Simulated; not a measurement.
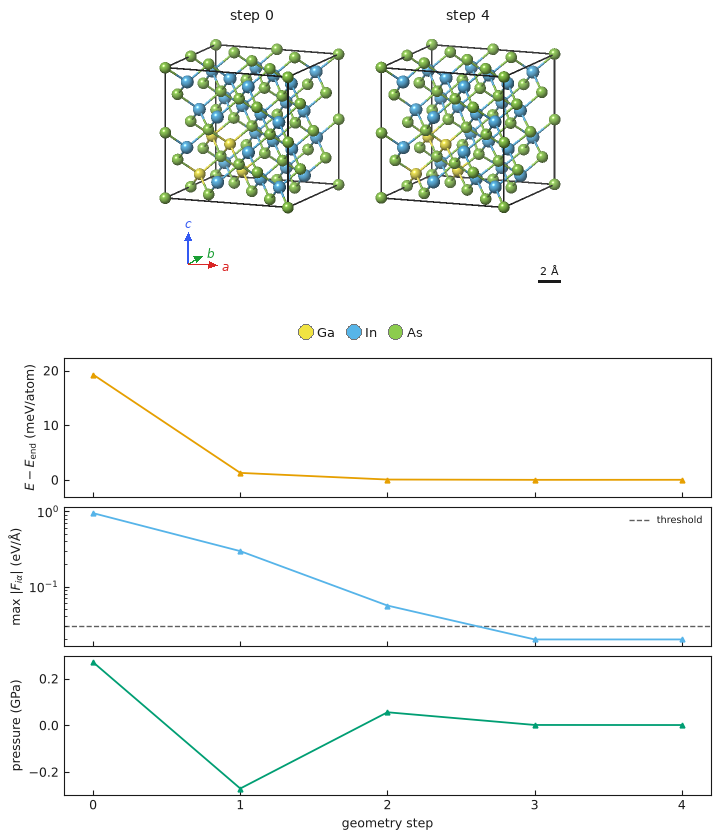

First and last geometry of a relaxation of a crystal of Ga4In28As32 (a generated structure, set up in P1), with the history of the run. Style: ball-and-stick. Shown: the cell of the calculation (origin shifted), slightly off an axis.

The calculation used DFT, PBEsol, PAW, plane waves. (plane-wave cutoff 420 eV; k-point mesh 1 × 1 × 1; mesh shifted by (0.25, 0.25, 0.25); no spin polarisation; cell relaxed at fixed shape; force threshold 0.03 eV/Å; at most 80 steps)

**Read the history and describe the run.**

It converged. Over 4 geometry steps the energy falls by 19.3 meV per atom. Largest force component: 0.95 eV/Å at the start, 0.02 eV/Å at the end. The pressure goes from 0.27 to 0.00 GPa. The atom that moves furthest relative to the cell is an As atom (0.20 Å along [−2 −3 −2]). Largest moves by element: As 0.20 Å, Ga 0.11 Å, In 0.09 Å. The volume changes by −0.2 %, with a = b = c 12.072 → 12.066 Å (−0.1 %). Some distances before and after: As–Ga 2.645 → 2.482 Å, As–Ga 2.617 → 2.481 Å, As–Ga 2.597 → 2.480 Å, As–Ga 2.625 → 2.526 Å. Among the angles between lasting bonds that change: Ga–As–In 107.7° → 114.6°, As–In–As 107.2° → 112.1°, Ga–As–In 109.3° → 114.1°. The space group stays P1 (No. 1).

Cost: the run behind this (64 atoms in its input) took 10 s of wall time on one NVIDIA GB300 GPU, with 8 threads of Arm Neoverse V2. The command was `dft run in.yaml --threads 8 --pin off --max-ram 118750MiB --runs-dir r --events-out ev --progress --plain --backend cuda --devices 0,`. The host was shared with other jobs. The program was a development build.
